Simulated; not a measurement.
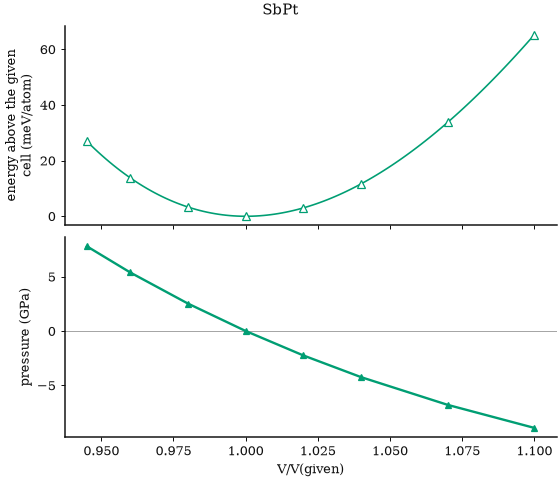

Plotted: energy above the given cell and pressure against V/V(given) for SbPt, space group Fm-3m (No. 225) (cell built by us, not taken from a database).

Cell as given: a = 3.924 Å, b = 3.924 Å, c = 3.924 Å, α = 60.00°, β = 60.00°, γ = 60.00°; 2 atoms.

How it was computed, with an electronic-structure code: plane-wave density functional theory, PAW datasets, Gaussian smearing 0.05 eV: equation of state, the given cell scaled in volume with shape and atoms relaxed at each volume (as far as symmetry leaves them free); third-order Birch-Murnaghan fit. Level: PBE, no spin polarisation.

```json
{"setting": "PAW set", "value": "soft_2"}
{"setting": "wave cutoff", "value": "420 eV"}
{"setting": "k mesh", "value": "12×12×12"}
```

V(given) is 21.36 Å³/atom.

How stiff is the solid, and where is its volume at rest?

Answer. A third-order Birch–Murnaghan fit gives V0 = 21.36 Å³/atom, B0 = 119 GPa and B′ = 5.0.

What does the pressure do across the range?

Answer. It falls from 7.8 GPa at V/V(given) 0.945 to −8.9 GPa at 1.100, and changes sign near 1.000.

Timing: 8 of the runs behind this (PBE single point; inputs of 2 atoms) took 1.4 to 11 s of wall time each (median 1.5 s), on 2 threads of Arm Neoverse V2. Launch command: `dft run input.yaml --threads 2 --pin off --max-ram 2662MiB --backend cpu --events-out ev --progress --plain --runs-dir out`. The hosts were shared with other jobs. The program was a development build.
